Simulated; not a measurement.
# What a change does: single-point calculation on B3N2

System: B3N2 (5 atoms in the cell).
Method of the first run: DFT PBE, scalar-relativistic, plane waves, PAW, spin-polarised.

The structure was made by a generator, so it may or may not be a known phase. Text and figures count atoms from 1; the logs count them from 0 in places.

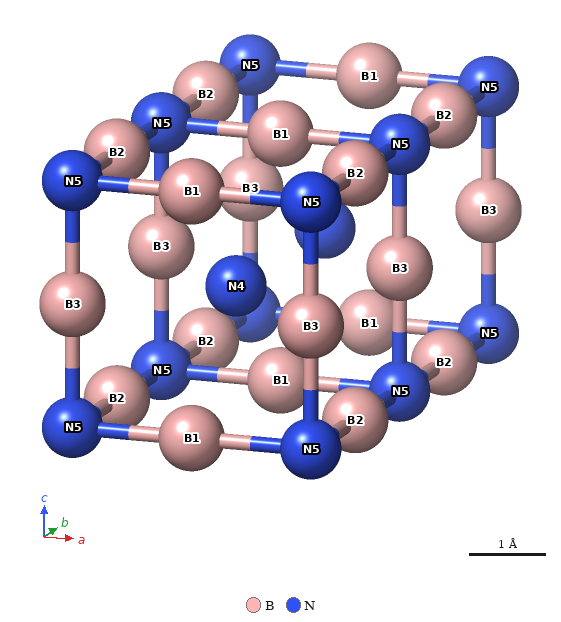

The input geometry (ball-and-stick view of the cell of the calculation, repeated 1 × 2 × 1, seen slightly off an axis; atoms are numbered from 1 in the order of the input). An atom can appear more than once, as a periodic image.

**Input, the first run**
```yaml
crystal:
  lattice:
    - [3.3552359128, 0.0, 0.0]
    - [0.0, 3.3552359128, 0.0]
    - [0.0, 0.0, 3.3552359128]
  atoms:
    - { symbol: B, position: [0.5, 0.0, 0.0] }
    - { symbol: B, position: [0.0, 0.5, 0.0] }
    - { symbol: B, position: [0.0, 0.0, 0.5] }
    - { symbol: "N", position: [0.5, 0.5, 0.5], spin: 1.0 }
    - { symbol: "N", position: [0.0, 0.0, 0.0], spin: 1.0 }
basis:
  ecutwfc: 420
kpoints:
  mp_grid: { grid: [6, 6, 6] }
hamiltonian:
  xc: pbe
scf:
  occupations: { method: gaussian, width: 0.1 }
  lower_state_search: "off"
output:
  forces: true
  stress: true
  eigenvalues: true
  populations: true
magnetization:
  spin_polarized: true
```

Command:
```bash
dft run input.yaml --threads 1 --pin off --max-ram 2560MiB --backend cpu --events-out ev --progress --plain --runs-dir out
```

Hardware: 1 thread of Intel Xeon @ 2.50GHz (Skylake/Cascade Lake), 189 GiB of memory available, shared host.

**Output, shortened to warnings, some set-up lines, iterations and results (the first run)**
```
WARN: the starting moments were not kept: the SCF closed with an absolute magnetisation of 3.5e-6 μB, where they sum to 2 μB in size (2 sites). That is at most 0.1 of that sum. Measured as dr2_m measures the in/out step, that magnetisation stands 1.4e-12 eV from none, at or under the dr2_threshold of 1.0e-7 eV: it is no larger than a step whose dr2_m would equal this threshold. The system may …
Basis set: ecut = 420 eV, 739 PW (Γ), exchange–correlation on 48×48×48 points (8 copies of the dense FFT grid, shifted against one another)
Symmetry: 48 space group operations
k-points: 20 of 216
[...]
SCF iter   1: F=—  HF=-1223.250570 eV  |F-HF|=—  |Δ(HF+E_count)|=         —  Δρ=5.59e-2 (↑3.60e-2 ↓5.59e-2)  dr2=8.65e-1  dr2_m=5.71e-1  M=0.521 μB ∫|m|=0.538 μB  β_m=0.30  …
SCF iter   2: F=—  HF=-1223.310544 eV  |F-HF|=—  |Δ(HF+E_count)|=   6.00e-2  Δρ=3.98e-2 (↑2.93e-2 ↓3.98e-2)  dr2=2.59e-1  dr2_m=3.51e-1  M=0.399 μB ∫|m|=0.415 μB  β_m=0.30  …
SCF iter   3: F=—  HF=-1223.385192 eV  |F-HF|=—  |Δ(HF+E_count)|=   7.46e-2  Δρ=2.86e-2 (↑2.86e-2 ↓2.42e-2)  dr2=5.49e-2  dr2_m=2.22e-1  M=0.304 μB ∫|m|=0.323 μB  β_m=0.30  …
SCF iter   4: F=—  HF=-1223.445064 eV  |F-HF|=—  |Δ(HF+E_count)|=   5.99e-2  Δρ=2.08e-2 (↑2.08e-2 ↓1.98e-2)  dr2=1.49e-2  dr2_m=1.35e-1  M=0.246 μB ∫|m|=0.264 μB  β_m=0.30  …
SCF iter   5: F=—  HF=-1223.482681 eV  |F-HF|=—  |Δ(HF+E_count)|=   3.76e-2  Δρ=1.55e-2 (↑1.53e-2 ↓1.55e-2)  dr2=1.53e-4  dr2_m=8.22e-2  M=0.210 μB ∫|m|=0.224 μB  β_m=0.30  …
[... 8 lines ...]
SCF iter  14: F=—  HF=-1223.544137 eV  |F-HF|=—  |Δ(HF+E_count)|=   1.26e-5  Δρ=3.84e-5 (↑3.75e-5 ↓3.84e-5)  dr2=1.24e-8  dr2_m=4.95e-7  M=0.004 μB ∫|m|=0.004 μB  β_m=0.92  …
SCF iter  15: F=-1223.544139 eV  HF=-1223.544139 eV  |F-HF|=1.79e-8  |Δ(HF+E_count)|=   2.02e-6  Δρ=7.07e-6 (↑7.02e-6 ↓7.07e-6)  dr2=5.47e-10  dr2_m=1.71e-8  M=0.001 μB …
SCF iter  16: F=-1223.544139 eV  HF=-1223.544139 eV  |F-HF|=5.96e-11  |Δ(HF+E_count)|=   4.57e-8  Δρ=4.31e-7 (↑4.31e-7 ↓3.60e-7)  dr2=1.31e-10  dr2_m=3.94e-11  M=0.000 μB …
SCF iter  17: F=-1223.544139 eV  HF=-1223.544139 eV  |F-HF|=1.82e-12  |Δ(HF+E_count)|=  2.61e-11  Δρ=6.03e-8 (↑5.63e-8 ↓6.03e-8)  dr2=1.29e-12  dr2_m=8.76e-13  M=0.000 μB …
SCF 1 converged in 17 iterations: F = -1223.544139 eV  dr2 = 1.29e-12
SCF converged after 17 iterations
Magnetization: 0.0000 μB (9.5000 up, 9.5000 down)
Absolute magnetization: 0.0000 μB (∫|ρ↑−ρ↓|, with the PAW one-centre terms)
Spin contamination: 0.0000 ħ² per cell (⟨S²⟩ above its minimum at these occupations)
Per-site moments (μB) at R_I (Å): [(3.3535741208236023e-7, 0.692017407015), (3.3535741201998753e-7, 0.692017407015), (3.353574120875119e-7, 0.692017407015), (-6.80319435146345e-8, 0.9786604023988753), (4.5005189449967434e-7, 0.692017407015)]
Free energy (F): -1223.544139 eV
Harris-Foulkes:  -1223.544139 eV  (|F-HF|=1.82e-12)
Internal energy: -1223.530551 eV  (E = F + TS)
E sigma→0 (E₀):  -1223.537345 eV
Entropy (-TS):   -0.013588 eV (-2.718 meV/atom)
Fermi energy:    10.401467 eV
--- Per-component energies (eV) ---
  E_band       = 34.223671
  E_kinetic    = 378.362333
  E_local      = -395.006402  (includes V_loc(G=0)·N_el)
  E_nonlocal   = 134.593403
  E_hartree    = 108.847093
  E_xc         = -209.781821
  E_vxc        = -258.533925  (∫ρ·V_xc dr)
  E_paw        = -487.169121  (= ΣΔE_a)
  E_vpaw       = -42.886074  (= ΣTr[D̂ρ^β])
  E_aug_tail   = 0.000169  (compensation charges beyond the density's cutoff)
  E_ewald      = -753.376204
  E_smearing   = -0.013588  (= −TS)
  E_closure    = -0.000000  (closes the sum)
  Σ components = -1223.544139   (vs F -1223.544139, Δ=0.00e0)
--- Forces (eV/Å), atoms counted from 1 ---
  atom   1  B      0.00000000    -0.00000000     0.00000000
  atom   2  B      0.00000000     0.00000000     0.00000000
  atom   3  B      0.00000000     0.00000000     0.00000000
  atom   4  N      0.00000000     0.00000000    -0.00000000
  atom   5  N     -0.00000000     0.00000000     0.00000000
  max |Σ_I F_I| component: 7.43e-30 eV/Å
--- Stress (GPa, compression-positive) ---
       -0.289946       0.000000       0.000000
        0.000000      -0.289946       0.000000
        0.000000       0.000000      -0.289946
  P = ⅓ Tr σ = -0.2899 GPa (-2.899 kbar)
--- Löwdin populations: 5 sites ---
  site symbol       q [e]    m [muB]
     0      B      2.7604     0.0000
     1      B      2.7604     0.0000
     2      B      2.7604     0.0000
     3      N      5.4214    -0.0000
     4      N      5.1820     0.0000
  spilling = 0.006079 (of n_electrons = 19.000000)
```

The input of the second run differs as follows (lines with − go, lines with + come):
```diff
-    - [3.3552359128, 0.0, 0.0]
-    - [0.0, 3.3552359128, 0.0]
-    - [0.0, 0.0, 3.3552359128]
+    - [3.72146629, 0.0, 0.0]
+    - [0.0, 3.72146629, 0.0]
+    - [0.0, 0.0, 3.72146629]
```

What does this change do to the results?

With the same functional and potentials, the second run lies 332.0 meV per atom higher. The net moment of the cell goes from 0.00 to 0.49 μB. The pressure goes from −0.29 to −29.02 GPa. The volume per atom goes from 7.55 to 10.31 Å³. The SCF takes 18 iterations against 17. The plane waves at Γ go from 739 to 1021.

**Output, shortened to warnings, some set-up lines, iterations and results (the second run)**
```
Basis set: ecut = 420 eV, 1021 PW (Γ), exchange–correlation on 50×50×50 points (8 copies of the dense FFT grid, shifted against one another)
Symmetry: 48 space group operations
k-points: 20 of 216
[...]
SCF iter   1: F=—  HF=-1221.585358 eV  |F-HF|=—  |Δ(HF+E_count)|=         —  Δρ=4.02e-2 (↑2.88e-2 ↓4.02e-2)  dr2=5.43e-1  dr2_m=4.61e-1  M=0.596 μB ∫|m|=0.668 μB  β_m=0.30  …
SCF iter   2: F=—  HF=-1221.681013 eV  |F-HF|=—  |Δ(HF+E_count)|=   9.57e-2  Δρ=2.78e-2 (↑2.52e-2 ↓2.78e-2)  dr2=2.03e-1  dr2_m=2.77e-1  M=0.577 μB ∫|m|=0.607 μB  β_m=0.30  …
SCF iter   3: F=—  HF=-1221.746675 eV  |F-HF|=—  |Δ(HF+E_count)|=   6.57e-2  Δρ=2.06e-2 (↑2.06e-2 ↓1.83e-2)  dr2=3.67e-2  dr2_m=1.66e-1  M=0.566 μB ∫|m|=0.580 μB  β_m=0.30  …
SCF iter   4: F=—  HF=-1221.799060 eV  |F-HF|=—  |Δ(HF+E_count)|=   5.24e-2  Δρ=1.57e-2 (↑1.43e-2 ↓1.57e-2)  dr2=3.96e-2  dr2_m=1.01e-1  M=0.552 μB ∫|m|=0.558 μB  β_m=0.30  …
SCF iter   5: F=—  HF=-1221.825777 eV  |F-HF|=—  |Δ(HF+E_count)|=   2.67e-2  Δρ=1.16e-2 (↑1.16e-2 ↓1.16e-2)  dr2=3.52e-4  dr2_m=6.36e-2  M=0.539 μB ∫|m|=0.542 μB  β_m=0.30  …
[... 9 lines ...]
SCF iter  15: F=-1221.884201 eV  HF=-1221.884201 eV  |F-HF|=1.37e-8  |Δ(HF+E_count)|=   1.71e-6  Δρ=4.52e-6 (↑4.52e-6 ↓3.58e-6)  dr2=1.79e-9  dr2_m=7.53e-9  M=0.485 μB …
SCF iter  16: F=-1221.884201 eV  HF=-1221.884201 eV  |F-HF|=1.42e-9  |Δ(HF+E_count)|=   2.98e-8  Δρ=1.52e-6 (↑1.52e-6 ↓1.41e-6)  dr2=7.75e-11  dr2_m=1.00e-9  M=0.486 μB …
SCF iter  17: F=-1221.884201 eV  HF=-1221.884201 eV  |F-HF|=1.53e-10  |Δ(HF+E_count)|=   3.21e-9  Δρ=5.30e-7 (↑5.30e-7 ↓5.18e-7)  dr2=2.84e-11  dr2_m=1.27e-10  M=0.486 μB …
SCF iter  18: F=-1221.884201 eV  HF=-1221.884201 eV  |F-HF|=1.53e-10  |Δ(HF+E_count)|=  4.37e-10  Δρ=2.75e-7 (↑2.75e-7 ↓2.55e-7)  dr2=1.76e-10  dr2_m=1.49e-12  M=0.486 μB …
SCF 1 converged in 18 iterations: F = -1221.884201 eV  dr2 = 1.76e-10
SCF converged after 18 iterations
Magnetization: 0.4857 μB (9.7428 up, 9.2572 down)
Absolute magnetization: 0.4857 μB (∫|ρ↑−ρ↓|, with the PAW one-centre terms)
Spin contamination: 0.0004 ħ² per cell (⟨S²⟩ above its minimum at these occupations)
Per-site moments (μB) at R_I (Å): [(0.049378300742252176, 0.7675524223125001), (0.04937830074225223, 0.7675524223125001), (0.04937830074225216, 0.7675524223125001), (0.11031159558641979, 1.0854830454666589), (0.022598642385609786, 0.7675524223125001)]
Free energy (F): -1221.884201 eV
Harris-Foulkes:  -1221.884201 eV  (|F-HF|=1.53e-10)
Internal energy: -1221.869480 eV  (E = F + TS)
E sigma→0 (E₀):  -1221.876840 eV
Entropy (-TS):   -0.014721 eV (-2.944 meV/atom)
Fermi energy:    6.088814 eV
--- Per-component energies (eV) ---
  E_band       = -15.686569
  E_kinetic    = 348.677869
  E_local      = -468.574120  (includes V_loc(G=0)·N_el)
  E_nonlocal   = 135.130403
  E_hartree    = 128.146135
  E_xc         = -200.507561
  E_vxc        = -246.129500  (∫ρ·V_xc dr)
  E_paw        = -485.506091  (= ΣΔE_a)
  E_vpaw       = -41.083444  (= ΣTr[D̂ρ^β])
  E_aug_tail   = 0.000159  (compensation charges beyond the density's cutoff)
  E_ewald      = -679.236274
  E_smearing   = -0.014721  (= −TS)
  E_closure    = -0.000000  (closes the sum)
  Σ components = -1221.884201   (vs F -1221.884201, Δ=0.00e0)
--- Forces (eV/Å), atoms counted from 1 ---
  atom   1  B     -0.00000000     0.00000000    -0.00000000
  atom   2  B      0.00000000     0.00000000     0.00000000
  atom   3  B      0.00000000    -0.00000000     0.00000000
  atom   4  N      0.00000000    -0.00000000    -0.00000000
  atom   5  N     -0.00000000     0.00000000    -0.00000000
  max |Σ_I F_I| component: 2.86e-30 eV/Å
--- Stress (GPa, compression-positive) ---
      -29.017543      -0.000000       0.000000
        0.000000     -29.017543       0.000000
        0.000000       0.000000     -29.017543
  P = ⅓ Tr σ = -29.0175 GPa (-290.175 kbar)
--- Löwdin populations: 5 sites ---
  site symbol       q [e]    m [muB]
     0      B      2.7602     0.1103
     1      B      2.7602     0.1103
     2      B      2.7602     0.1103
     3      N      5.4047     0.1248
     4      N      5.2269     0.0242
  spilling = 0.004625 (of n_electrons = 19.000000)
```

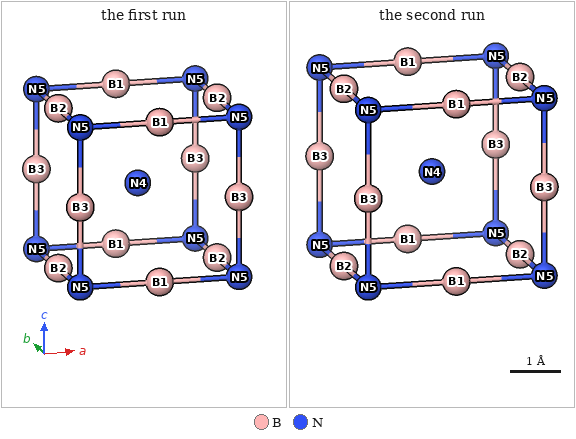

The two input geometries at one scale (ball-and-stick view of the cell of the calculation, seen slightly off an axis). The atoms keep their places relative to the cell (all moves are under 0.005 Å). The drawn cell changes as follows: a = b = c 3.355 → 3.721 Å (+10.9 %); the volume changes by +36.4 %. Among the contacts that change: B1–N5 1.678 → 1.861 Å.

**The two runs side by side**

```tsv
quantity	the first run	the second run
outcome	converged	converged
free energy per atom (eV)	−244.7088	−244.3768
energy per atom, smearing taken to zero (eV)	−244.7075	−244.3754
gap on the mesh (eV)	0.00	0.00
net moment of the cell (μB)	0.00	0.49
absolute moment of the cell (μB)	0.00	0.49
pressure (GPa)	−0.29	−29.02
volume per atom (Å³)	7.55	10.31
largest force (eV/Å)	0.000	0.000
SCF iterations	17	18
irreducible k-points	20	20
plane waves at Γ	739	1021
wall time (shared host)	7.7 s	10 s
```

For the first run: Warnings: starting moments were lost or changed. For the second run: The cell is under a tension of 29 GPa at this level, so it is not at its volume of zero pressure.
